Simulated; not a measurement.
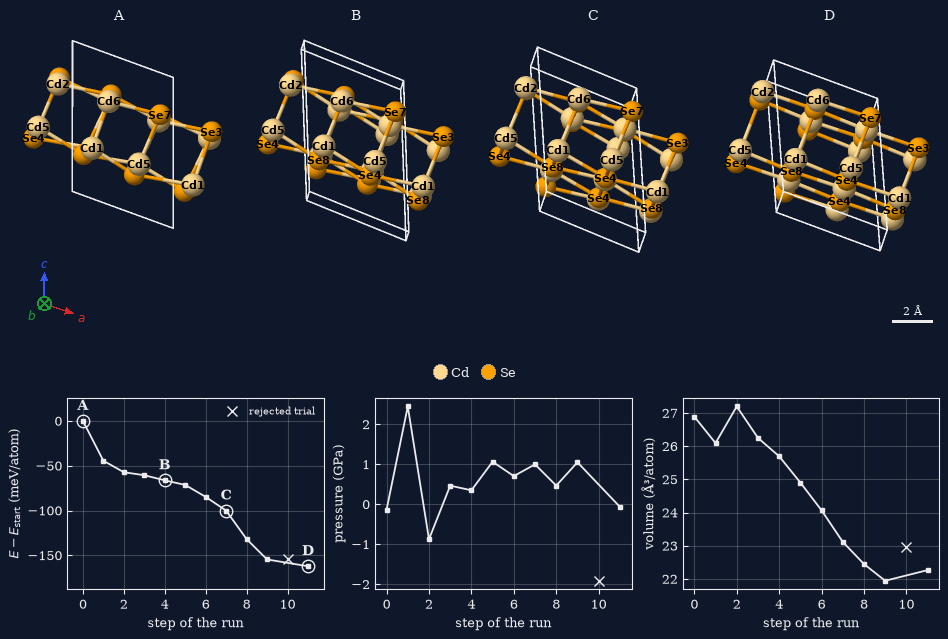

Frames of a relaxation of solid CdSe (built on the HgF-139 type type), marked on the history of the run. The picture is a ball-and-stick view of the cell of the calculation, reduced to other axes, seen along the b axis. Lengths and directions refer to the drawn axes.

Case: shaken.

These are results of DFT, PBEsol, plane waves, PAW, not measurements.

The input:
```yaml
crystal:
  lattice:
    - [-1.8474786038, 1.9386603109, 7.182191755]
    - [2.0221646148, -1.9005105661, 7.2193108362]
    - [3.7168400302, 3.8229039548, -14.3436405452]
  atoms:
    - { symbol: Cd, position: [0.8155649415, 0.7585243864, -0.0455932222] }
    - { symbol: Cd, position: [0.2115274186, 0.1747928222, 0.0321538771] }
    - { symbol: Se, position: [0.658865215, 0.6253093224, 0.0089110821] }
    - { symbol: Se, position: [0.3615855744, 0.3919190357, 0.0069022118] }
    - { symbol: Cd, position: [0.8024531128, 0.8226151872, 0.4837945383] }
    - { symbol: Cd, position: [0.1589561508, 0.1225495504, 0.4830662821] }
    - { symbol: Se, position: [0.6507379547, 0.630662596, 0.501313171] }
    - { symbol: Se, position: [0.3256101558, 0.3765200374, 0.4867032772] }
kpoints:
  mp_grid: { grid: [6, 6, 6] }
hamiltonian:
  xc: pbesol
scf:
  occupations: { method: fermi_dirac, width: 0.05 }
relax:
  f_tol: 0.01
  cell: {}
  max_steps: 120
```

Launched with:
```bash
dft run input.yaml --threads 2 --pin off --max-ram 2211MiB --backend cpu --events-out ev --progress --plain --runs-dir out
```

What happens along the run?

The run was cut off at its time limit before the relaxation converged, so the last structure is only a point on the way. Se4 moves most relative to the cell: 0.77 Å roughly along −b. By element the largest moves are Se 0.77 Å, Cd 0.68 Å. The volume changes by −17.2 %, with a 5.451 → 5.624 Å (+3.2 %), b 5.482 → 5.612 Å (+2.4 %), c 7.665 → 6.891 Å (−10.1 %), α 91.0° → 114.1°, β 110.1° → 113.8°, γ 90.5° → 89.9°. Some distances before and after: Cd1–Se7 5.024 → 2.827 Å, Se3–Cd5 5.053 → 2.877 Å, Se4–Cd6 4.995 → 2.840 Å, Cd2–Se8 4.905 → 2.854 Å. New near contacts form, among them: Cd1–Se7 (5.02 → 2.83 Å), Cd2–Se8 (4.90 → 2.85 Å), Se3–Cd5 (5.05 → 2.88 Å), Se4–Cd6 (5.00 → 2.84 Å). Bond angles that change, for instance: Cd1–Se4–Cd1 154.4° → 176.4°, Se4–Cd1–Se4 154.4° → 176.4°, Se4–Cd5–Se4 155.5° → 175.3°. The space group stays P1 (No. 1). Over 10 accepted moves (11 points after the start) the energy falls by 162 meV per atom. The largest force component goes from 0.82 to 0.12 eV/Å. The pressure goes from −0.13 to −0.06 GPa. The line search rejected the trial step at point 10 of the run, counted from 0. From step 0 to 4: Se4 moves most (0.41 Å), volume −4.4 %, energy −66.3 meV per atom. From step 4 to 7: Se atoms move most (0.36 Å), volume −10.0 %, energy −33.8 meV per atom. From step 7 to 11: Cd5 moves most (0.33 Å), volume −3.7 %, energy −62.1 meV per atom.

Limits of the set-up: without a dispersion correction the spacing of layers or molecules that only dispersion holds together is unreliable.

The PBEsol relaxation behind this (8 atoms in its input) was stopped at its time limit after 25 min of wall time on 2 threads of Arm Neoverse V2, with a peak memory of 1.5 GiB. The host was shared, so the time is rough. The program was a development build.
